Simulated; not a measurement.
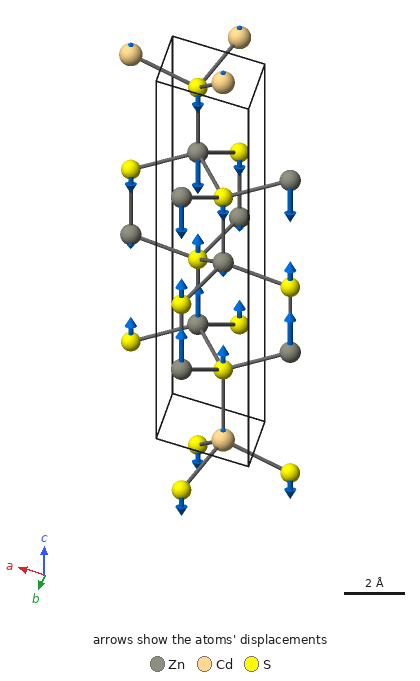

Lattice vibrations of crystalline Zn3CdS4 (a generated structure), space group P3m1 (No. 156), at the zone centre. The optical levels lie at 43 (×2), 53 (×2), 66 (×2), 119, 132, 177, 241 (×2), 246 (×2), 248 (×2), 252, 254 (×2), 305, 319, 325 cm⁻¹. One mode is drawn. The blue arrows are the displacements of the atoms (eigenvector over the root of the mass), of arbitrary overall length and sign. The picture is a ball-and-stick view of the cell of the calculation, seen from a free direction.

The calculation used DFT PBE, scalar-relativistic, plane waves, PAW. Set-up: plane-wave cutoff 420 eV; k-point mesh 12 × 12 × 2; occupations fixed; no spin polarisation.

Frequencies are those without the non-analytic (LO–TO) term.

Q: To which level does it belong?

A: The level at 132 cm⁻¹. This is the A₁ mode, optical level 5 of 14, counted from below, infrared- and Raman-active by symmetry. All motion is along c; the kinetic energy is shared as Zn 78 %, S 21 %, Cd 1 %. Its infrared intensity is 0.011 (D/Å)²/amu.

Run time: the PBE phonon run behind this took 16 min of wall time on 4 threads of AMD EPYC 7R43 (Zen 3), with a peak memory of 3.2 GiB. The command was `dft run input.yaml --threads 4 --pin off --max-ram 8192MiB --backend cpu --events-out ev --progress --plain --runs-dir out`. The host was shared, so the time is rough. The program was a development build.
